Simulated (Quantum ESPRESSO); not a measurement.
**Projected density-of-states run of AgAu (part 1 of 2)**

- system: AgAu (2 atoms in the cell)
- method: Kohn-Sham DFT of a periodic cell, RPBE with D3(BJ), GBRV 1.5 LDA, no spin polarisation (Quantum ESPRESSO 7.5)

The structure was made by swapping elements on the sites of another compound; it need not be a known phase.

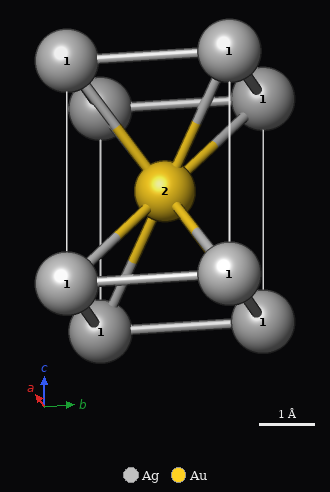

Fig. 1: The structure as given in the input (ball-and-stick view of the cell of the calculation, seen at an oblique angle; atoms are numbered from 1 in the order of the input). An atom can appear more than once, as a periodic image. Near neighbours in the periodic cell (some may lie outside the picture): Ag has 4 Ag at 3.06 Å and 8 Au at 3.05 Å; Au has 8 Ag at 3.05 Å and 4 Au at 3.06 Å.

### Input file
```
&CONTROL
  calculation = 'scf'
  prefix = 'pwscf'
  outdir = './tmp'
  pseudo_dir = './pseudo'
  tprnfor = .true.
  tstress = .true.
  disk_io = 'low'
/
&SYSTEM
  ibrav = 0
  nat = 2
  ntyp = 2
  ecutwfc = 45
  ecutrho = 360
  nbnd = 22
  input_dft = 'rpbe'
  occupations = 'smearing'
  smearing = 'gaussian'
  degauss = 0.00999582
  vdw_corr = 'grimme-d3'
  dftd3_version = 4
/
&ELECTRONS
  conv_thr = 4d-10
  electron_maxstep = 120
  mixing_beta = 0.5
  mixing_mode = 'local-TF'
/
ATOMIC_SPECIES
Ag   107.8682 ag_lda_v1.4.uspp.F.UPF
Au   196.9666 au_lda_v1.uspp.F.UPF
CELL_PARAMETERS angstrom
   3.0573803200    0.0000000000    0.0000000000
   0.0000000000    3.0573803200    0.0000000000
   0.0000000000    0.0000000000    4.2952929800
ATOMIC_POSITIONS crystal
Ag     0.0000000000    0.0000000000    0.0000000000
Au     0.5000000000    0.5000000000    0.5000000000
K_POINTS automatic
9 9 6 0 0 0
```

### File nscf.in
```
&CONTROL
  calculation = 'nscf'
  prefix = 'pwscf'
  outdir = './tmp'
  pseudo_dir = './pseudo'
  disk_io = 'low'
/
&SYSTEM
  ibrav = 0
  nat = 2
  ntyp = 2
  ecutwfc = 45
  ecutrho = 360
  nbnd = 22
  input_dft = 'rpbe'
  occupations = 'tetrahedra_opt'
  vdw_corr = 'grimme-d3'
  dftd3_version = 4
/
&ELECTRONS
  conv_thr = 1d-08
  electron_maxstep = 120
  mixing_beta = 0.5
  mixing_mode = 'local-TF'
/
ATOMIC_SPECIES
Ag   107.8682 ag_lda_v1.4.uspp.F.UPF
Au   196.9666 au_lda_v1.uspp.F.UPF
CELL_PARAMETERS angstrom
   3.0573803200    0.0000000000    0.0000000000
   0.0000000000    3.0573803200    0.0000000000
   0.0000000000    0.0000000000    4.2952929800
ATOMIC_POSITIONS crystal
Ag     0.0000000000    0.0000000000    0.0000000000
Au     0.5000000000    0.5000000000    0.5000000000
K_POINTS automatic
14 14 9 0 0 0
```

### File projwfc.in
```
&PROJWFC
  prefix = 'pwscf'
  outdir = './tmp'
  filpdos = 'p'
  Emin = -2
  Emax = 23
  DeltaE = 0.05
/
```

Command:
```bash
OMP_NUM_THREADS=1 pw.x -in pw.in > pw.out
OMP_NUM_THREADS=1 pw.x -in nscf.in > nscf.out
OMP_NUM_THREADS=1 projwfc.x -in projwfc.in > projwfc.out
```

### Output
```
This program is part of the open-source Quantum ESPRESSO suite
     for quantum simulation of materials; please cite
         "P. Giannozzi et al., J. Phys.:Condens. Matter 21 395502 (2009);
         "P. Giannozzi et al., J. Phys.:Condens. Matter 29 465901 (2017);
         "P. Giannozzi et al., J. Chem. Phys. 152 154105 (2020);
          URL
     in publications or presentations arising from this work. More details at

     IMPORTANT: XC functional enforced from input :
     Exchange-correlation= RPBE
                           (   1   4  44   4   0   0   0)
     Any further DFT definition will be discarded
     Please, verify this is what you really want

     Message from routine setup:
     using ibrav=0 with symmetry is DISCOURAGED, use correct ibrav instead

     G-vector sticks info
     --------------------
     sticks:   dense  smooth     PW     G-vecs:    dense   smooth      PW
     Sum         949     481    145                31213    11083    1923

     Using Slab Decomposition

     bravais-lattice index     =            0
     lattice parameter (alat)  =       5.7776  a.u.
     unit-cell volume          =     270.9495 (a.u.)^3
     number of atoms/cell      =            2
     number of atomic types    =            2
     number of electrons       =        30.00
     number of Kohn-Sham states=           22
     kinetic-energy cutoff     =      45.0000  Ry
     charge density cutoff     =     360.0000  Ry
     scf convergence threshold =      4.0E-10
     mixing beta               =       0.5000
     number of iterations used =            8  local-TF  mixing
     Exchange-correlation= RPBE
                           (   1   4  44   4   0   0   0)

     celldm(1)=   5.777611  celldm(2)=   0.000000  celldm(3)=   0.000000
     celldm(4)=   0.000000  celldm(5)=   0.000000  celldm(6)=   0.000000

     crystal axes: (cart. coord. in units of alat)
               a(1) = (   1.000000   0.000000   0.000000 )
               a(2) = (   0.000000   1.000000   0.000000 )
               a(3) = (   0.000000   0.000000   1.404893 )

     reciprocal axes: (cart. coord. in units 2 pi/alat)
               b(1) = (  1.000000  0.000000  0.000000 )
               b(2) = (  0.000000  1.000000  0.000000 )
               b(3) = (  0.000000  0.000000  0.711798 )

     PseudoPot. # 1 for Ag read from file:
     ag_lda_v1.4.uspp.F.UPF
     Pseudo is Ultrasoft + core correction, Zval = 19.0
     Generated by new atomic code, or converted to UPF format
     Using radial grid of  887 points,  6 beta functions with:
                l(1) =   0
                l(2) =   0
                l(3) =   1
                l(4) =   1
                l(5) =   2
                l(6) =   2
     Q(r) pseudized with  6 coefficients,  rinner =    1.300   1.300   1.300
                                                       1.300   1.300

     PseudoPot. # 2 for Au read from file:
     au_lda_v1.uspp.F.UPF
     Pseudo is Ultrasoft + core correction, Zval = 11.0
     Generated by new atomic code, or converted to UPF format
     Using radial grid of  985 points,  7 beta functions with:
                l(1) =   0
                l(2) =   0
                l(3) =   1
                l(4) =   1
                l(5) =   2
                l(6) =   2
                l(7) =   3
     Q(r) pseudized with  6 coefficients,  rinner =    1.900   1.900   1.900
                                                       1.900   1.900   1.900
                                                       1.900

     atomic species   valence    mass     pseudopotential
     Ag               19.00   107.86820     Ag( 1.00)
     Au               11.00   196.96660     Au( 1.00)

     16 Sym. Ops., with inversion, found

   Cartesian axes

     site n.     atom                  positions (alat units)
         1        Ag     tau(   1) = (   0.0000000   0.0000000   0.0000000  )
         2        Au     tau(   2) = (   0.5000000   0.5000000   0.7024466  )

     --------------------------------------------
     DFT-D3 Dispersion Correction (3-body terms):
     --------------------------------------------
       Reference C6 values for interpolation:

         atom   Coordination number   C6
         Ag         0.000           853.49
         Ag         0.968           537.23
         Au         0.000           684.71
         Au         0.985           634.31

       Values used:

         atom   Coordination number  R0_AB[au]  C6      C8
         Ag         6.075            3.147    537.23  47741.54
         Au         5.784            3.077    634.31  61970.00

         Molecular C6 ( Ry / a.u.^6 ) =      2336.26

     number of k points=    60  Gaussian smearing, width (Ry)=  0.0100
                       cart. coord. in units 2pi/alat
        k(    1) = (   0.0000000   0.0000000   0.0000000), wk =   0.0041152
        k(    2) = (   0.0000000   0.0000000   0.1186330), wk =   0.0082305
        k(    3) = (   0.0000000   0.0000000   0.2372660), wk =   0.0082305
        k(    4) = (   0.0000000   0.0000000  -0.3558989), wk =   0.0041152
        k(    5) = (   0.0000000   0.1111111   0.0000000), wk =   0.0164609
        k(    6) = (   0.0000000   0.1111111   0.1186330), wk =   0.0329218
        k(    7) = (   0.0000000   0.1111111   0.2372660), wk =   0.0329218
        k(    8) = (   0.0000000   0.1111111  -0.3558989), wk =   0.0164609
        k(    9) = (   0.0000000   0.2222222   0.0000000), wk =   0.0164609
        k(   10) = (   0.0000000   0.2222222   0.1186330), wk =   0.0329218
        k(   11) = (   0.0000000   0.2222222   0.2372660), wk =   0.0329218
        k(   12) = (   0.0000000   0.2222222  -0.3558989), wk =   0.0164609
        k(   13) = (   0.0000000   0.3333333   0.0000000), wk =   0.0164609
        k(   14) = (   0.0000000   0.3333333   0.1186330), wk =   0.0329218
        k(   15) = (   0.0000000   0.3333333   0.2372660), wk =   0.0329218
        k(   16) = (   0.0000000   0.3333333  -0.3558989), wk =   0.0164609
        k(   17) = (   0.0000000   0.4444444   0.0000000), wk =   0.0164609
        k(   18) = (   0.0000000   0.4444444   0.1186330), wk =   0.0329218
        k(   19) = (   0.0000000   0.4444444   0.2372660), wk =   0.0329218
        k(   20) = (   0.0000000   0.4444444  -0.3558989), wk =   0.0164609
        k(   21) = (   0.1111111   0.1111111   0.0000000), wk =   0.0164609
        k(   22) = (   0.1111111   0.1111111   0.1186330), wk =   0.0329218
        k(   23) = (   0.1111111   0.1111111   0.2372660), wk =   0.0329218
        k(   24) = (   0.1111111   0.1111111  -0.3558989), wk =   0.0164609
        k(   25) = (   0.1111111   0.2222222   0.0000000), wk =   0.0329218
        k(   26) = (   0.1111111   0.2222222   0.1186330), wk =   0.0658436
        k(   27) = (   0.1111111   0.2222222   0.2372660), wk =   0.0658436
        k(   28) = (   0.1111111   0.2222222  -0.3558989), wk =   0.0329218
        k(   29) = (   0.1111111   0.3333333   0.0000000), wk =   0.0329218
        k(   30) = (   0.1111111   0.3333333   0.1186330), wk =   0.0658436
        k(   31) = (   0.1111111   0.3333333   0.2372660), wk =   0.0658436
        k(   32) = (   0.1111111   0.3333333  -0.3558989), wk =   0.0329218
        k(   33) = (   0.1111111   0.4444444   0.0000000), wk =   0.0329218
        k(   34) = (   0.1111111   0.4444444   0.1186330), wk =   0.0658436
        k(   35) = (   0.1111111   0.4444444   0.2372660), wk =   0.0658436
        k(   36) = (   0.1111111   0.4444444  -0.3558989), wk =   0.0329218
        k(   37) = (   0.2222222   0.2222222   0.0000000), wk =   0.0164609
        k(   38) = (   0.2222222   0.2222222   0.1186330), wk =   0.0329218
        k(   39) = (   0.2222222   0.2222222   0.2372660), wk =   0.0329218
        k(   40) = (   0.2222222   0.2222222  -0.3558989), wk =   0.0164609
        k(   41) = (   0.2222222   0.3333333   0.0000000), wk =   0.0329218
        k(   42) = (   0.2222222   0.3333333   0.1186330), wk =   0.0658436
        k(   43) = (   0.2222222   0.3333333   0.2372660), wk =   0.0658436
        k(   44) = (   0.2222222   0.3333333  -0.3558989), wk =   0.0329218
        k(   45) = (   0.2222222   0.4444444   0.0000000), wk =   0.0329218
        k(   46) = (   0.2222222   0.4444444   0.1186330), wk =   0.0658436
        k(   47) = (   0.2222222   0.4444444   0.2372660), wk =   0.0658436
        k(   48) = (   0.2222222   0.4444444  -0.3558989), wk =   0.0329218
        k(   49) = (   0.3333333   0.3333333   0.0000000), wk =   0.0164609
        k(   50) = (   0.3333333   0.3333333   0.1186330), wk =   0.0329218
        k(   51) = (   0.3333333   0.3333333   0.2372660), wk =   0.0329218
        k(   52) = (   0.3333333   0.3333333  -0.3558989), wk =   0.0164609
        k(   53) = (   0.3333333   0.4444444   0.0000000), wk =   0.0329218
        k(   54) = (   0.3333333   0.4444444   0.1186330), wk =   0.0658436
        k(   55) = (   0.3333333   0.4444444   0.2372660), wk =   0.0658436
        k(   56) = (   0.3333333   0.4444444  -0.3558989), wk =   0.0329218
        k(   57) = (   0.4444444   0.4444444   0.0000000), wk =   0.0164609
        k(   58) = (   0.4444444   0.4444444   0.1186330), wk =   0.0329218
        k(   59) = (   0.4444444   0.4444444   0.2372660), wk =   0.0329218
        k(   60) = (   0.4444444   0.4444444  -0.3558989), wk =   0.0164609

     Dense  grid:    31213 G-vectors     FFT dimensions: (  36,  36,  50)

     Smooth grid:    11083 G-vectors     FFT dimensions: (  25,  25,  36)

     Check: negative core charge=   -0.000003

     Initial potential from superposition of free atoms

     starting charge      29.4999, renormalised to      30.0000
     Starting wfcs are   22 randomized atomic wfcs

     Self-consistent Calculation

     iteration #  1     ecut=    45.00 Ry     beta= 0.50
     Davidson diagonalization with overlap
     ethr =  1.00E-02,  avg # of iterations =  4.6

     total energy              =    -411.99239710 Ry
     estimated scf accuracy    <       0.59062340 Ry

     iteration #  2     ecut=    45.00 Ry     beta= 0.50
     Davidson diagonalization with overlap
     ethr =  1.97E-03,  avg # of iterations =  1.1

     total energy              =    -412.00224335 Ry
     estimated scf accuracy    <       0.08652495 Ry

     iteration #  3     ecut=    45.00 Ry     beta= 0.50
     Davidson diagonalization with overlap
     ethr =  2.88E-04,  avg # of iterations =  2.7

     total energy              =    -412.01610876 Ry
     estimated scf accuracy    <       0.00261172 Ry

     iteration #  4     ecut=    45.00 Ry     beta= 0.50
     Davidson diagonalization with overlap
     ethr =  8.71E-06,  avg # of iterations =  5.1

     total energy              =    -412.01624215 Ry
     estimated scf accuracy    <       0.00056801 Ry

     iteration #  5     ecut=    45.00 Ry     beta= 0.50
     Davidson diagonalization with overlap
     ethr =  1.89E-06,  avg # of iterations =  2.6

     total energy              =    -412.01629645 Ry
     estimated scf accuracy    <       0.00000676 Ry

     iteration #  6     ecut=    45.00 Ry     beta= 0.50
     Davidson diagonalization with overlap
     ethr =  2.25E-08,  avg # of iterations =  4.3

     total energy              =    -412.01630159 Ry
     estimated scf accuracy    <       0.00000090 Ry

     iteration #  7     ecut=    45.00 Ry     beta= 0.50
     Davidson diagonalization with overlap
     ethr =  2.99E-09,  avg # of iterations =  1.5

     total energy              =    -412.01630144 Ry
     estimated scf accuracy    <       0.00000046 Ry

     iteration #  8     ecut=    45.00 Ry     beta= 0.50
     Davidson diagonalization with overlap
     ethr =  1.53E-09,  avg # of iterations =  2.0

     total energy              =    -412.01630156 Ry
     estimated scf accuracy    <       0.00000003 Ry

     iteration #  9     ecut=    45.00 Ry     beta= 0.50
     Davidson diagonalization with overlap
     ethr =  1.16E-10,  avg # of iterations =  2.0

     total energy              =    -412.01630156 Ry
     estimated scf accuracy    <       0.00000001 Ry

     iteration # 10     ecut=    45.00 Ry     beta= 0.50
     Davidson diagonalization with overlap
     ethr =  3.48E-11,  avg # of iterations =  2.0

     End of self-consistent calculation

          k = 0.0000 0.0000 0.0000 (  1401 PWs)   bands (ev):

   -78.2575 -41.8353 -41.8353 -41.8345   5.6838   7.6439   7.7575   9.0452
     9.0452   9.0946   9.8383  10.0173  10.8849  10.9889  10.9889  14.8895
    18.5138  22.8660  22.8660  28.3539  28.4335  29.4270

          k = 0.0000 0.0000 0.1186 (  1385 PWs)   bands (ev):

   -78.2575 -41.8353 -41.8353 -41.8343   5.9362   7.7427   7.8379   8.9944
     9.1341   9.1341   9.8670   9.9208  10.8266  10.8266  10.8511  13.2719
    20.5909  23.3382  23.3382  28.2929  28.3430  29.6050

          k = 0.0000 0.0000 0.2373 (  1381 PWs)   bands (ev):

   -78.2575 -41.8353 -41.8353 -41.8344   6.6078   7.9748   8.0630   8.7302
     9.3791   9.3791   9.7152   9.9310  10.4412  10.4412  10.7767  11.1387
    24.1402  24.6352  24.6352  28.1991  28.2191  28.7449

          k = 0.0000 0.0000-0.3559 (  1362 PWs)   bands (ev):

   -78.2575 -41.8351 -41.8351 -41.8343   7.1354   8.1134   8.3618   8.4122
     9.6021   9.6021   9.8217   9.8559   9.9677  10.1513  10.1513  10.7349
    26.1805  26.1805  26.9542  26.9542  27.4461  28.0732

          k = 0.0000 0.1111 0.0000 (  1395 PWs)   bands (ev):

   -78.2573 -41.8403 -41.8350 -41.8340   5.9199   7.7481   7.8820   8.9882
     9.0995   9.1728   9.7848  10.0294  10.6296  10.7614  10.9397  15.4947
    18.4376  21.4804  23.2688  28.4533  28.6763  29.8319

          k = 0.0000 0.1111 0.1186 (  1381 PWs)   bands (ev):

   -78.2573 -41.8402 -41.8349 -41.8338   6.1610   7.8397   7.9661   8.9750
     9.1622   9.1854   9.8206   9.9422  10.4344  10.6273  10.9150  13.8219
    20.3744  22.0940  23.7139  27.5075  28.8322  29.1394

          k = 0.0000 0.1111 0.2373 (  1369 PWs)   bands (ev):

   -78.2573 -41.8401 -41.8348 -41.8339   6.7975   8.0468   8.2048   8.7745
     9.3270   9.3423   9.7681   9.8412  10.0083  10.4156  10.8091  11.7776
    22.4582  24.5711  24.9551  25.9064  28.4021  29.0167

          k = 0.0000 0.1111-0.3559 (  1370 PWs)   bands (ev):

   -78.2573 -41.8401 -41.8348 -41.8339   7.2949   8.1815   8.4766   8.5012
     9.3310   9.4488   9.5381   9.7159  10.2194  10.3711  10.6576  10.7263
    23.8329  24.4553  26.4888  27.1811  27.5919  28.5864

          k = 0.0000 0.2222 0.0000 (  1384 PWs)   bands (ev):

   -78.2565 -41.8529 -41.8339 -41.8329   6.5763   7.9579   8.2783   8.8551
     9.2535   9.3176   9.6551   9.9494  10.1630  10.4649  10.7983  16.9076
    17.7434  19.7250  24.3966  26.9193  27.5067  28.9906

          k = 0.0000 0.2222 0.1186 (  1379 PWs)   bands (ev):

   -78.2565 -41.8529 -41.8338 -41.8328   6.7548   8.0091   8.3720   8.9601
     9.2218   9.2897   9.7131   9.7740  10.1085  10.3544  10.8639  14.9497
    18.5249  21.6887  24.7682  24.9991  28.6888  29.0545

          k = 0.0000 0.2222 0.2373 (  1378 PWs)   bands (ev):

   -78.2565 -41.8529 -41.8339 -41.8328   7.1870   8.0816   8.6507   9.1021
     9.2415   9.2724   9.4058   9.6148  10.1478  10.4139  10.8454  12.7446
    19.6205  22.9906  25.0114  25.8445  28.3980  28.9735

          k = 0.0000 0.2222-0.3559 (  1378 PWs)   bands (ev):

   -78.2565 -41.8529 -41.8339 -41.8329   7.4824   8.0746   8.9887   9.0237
     9.1687   9.1855   9.3732   9.4020  10.6065  10.7150  10.7556  11.3297
    20.7869  21.5461  27.3118  27.7071  27.7897  28.5557

          k = 0.0000 0.3333 0.0000 (  1374 PWs)   bands (ev):

   -78.2557 -41.8674 -41.8325 -41.8316   7.4569   8.2344   8.7339   8.7470
     9.3108   9.3477   9.4765   9.5180  10.1493  10.5894  10.6979  15.6906
    18.7105  19.6524  24.4244  25.4311  26.0748  28.7692

          k = 0.0000 0.3333 0.1186 (  1378 PWs)   bands (ev):

   -78.2557 -41.8673 -41.8327 -41.8316   7.4170   8.1807   8.7373   9.0645
     9.2580   9.3321   9.4541   9.5809  10.1944  10.6146  10.7228  15.9967
    16.2906  22.3513  22.4655  26.3354  27.5259  28.6486

          k = 0.0000 0.3333 0.2373 (  1384 PWs)   bands (ev):

   -78.2557 -41.8674 -41.8328 -41.8317   7.4040   7.9856   8.8630   9.1281
     9.2046   9.3578   9.6497  10.1028  10.4299  10.4815  10.8335  13.7972
    16.9408  20.3048  25.7230  27.1284  28.3213  28.3949

          k = 0.0000 0.3333-0.3559 (  1390 PWs)   bands (ev):

   -78.2557 -41.8673 -41.8329 -41.8318   7.4345   7.8520   8.9995   9.1401
     9.1484   9.1847   9.8470  10.1385  10.7145  10.7752  11.3754  12.0978
    17.9088  18.9552  27.7577  28.1057  28.3585  28.5645

          k = 0.0000 0.4444 0.0000 (  1376 PWs)   bands (ev):

   -78.2552 -41.8767 -41.8319 -41.8308   8.1278   8.5013   8.7086   8.9655
     9.0263   9.1889   9.4361   9.6899   9.9514  10.3849  11.8049  13.5429
    20.5222  20.6793  22.1977  23.2305  28.1071  28.7045

          k = 0.0000 0.4444 0.1186 (  1378 PWs)   bands (ev):

   -78.2552 -41.8767 -41.8320 -41.8309   7.7804   8.1957   8.8421   9.0348
     9.2745   9.4437   9.5168   9.5662  10.2385  10.5529  11.7958  13.6801
    17.8079  20.1001  23.7147  25.5583  28.2210  28.5127

          k = 0.0000 0.4444 0.2373 (  1376 PWs)   bands (ev):

   -78.2552 -41.8767 -41.8319 -41.8308   7.4597   7.8319   8.9344   9.0737
     9.1350   9.1753  10.1223  10.4639  10.5740  10.7819  11.8797  13.8321
    15.7304  18.0754  26.7406  27.7656  28.2714  28.5709

          k = 0.0000 0.4444-0.3559 (  1400 PWs)   bands (ev):

   -78.2552 -41.8768 -41.8322 -41.8312   7.3523   7.6945   8.9907   9.0072
     9.0630   9.1617  10.3821  10.7190  10.8634  10.9167  12.5814  12.9481
    15.4220  17.0678  27.7388  27.7567  29.1464  29.1524

          k = 0.1111 0.1111 0.0000 (  1387 PWs)   bands (ev):

   -78.2570 -41.8399 -41.8399 -41.8335   6.1532   7.8778   7.9742   8.8822
     9.1977   9.2614   9.7070  10.0616  10.2878  10.6403  10.9790  15.9958
    18.4052  21.6941  21.9120  28.6274  29.8075  29.8283

          k = 0.1111 0.1111 0.1186 (  1376 PWs)   bands (ev):

   -78.2570 -41.8398 -41.8398 -41.8334   6.3858   7.9835   8.0425   8.8871
     9.2263   9.2645   9.7213   9.9257  10.1830  10.6737  10.8119  14.2420
    20.3471  22.1170  22.5271  27.7573  27.8053  30.4583
```

The Quantum ESPRESSO run behind this (2 atoms in its input) took 48 s (wall time) on one thread of AMD EPYC 9R14 (Zen 4). The host was shared with other jobs, which can slow a run.
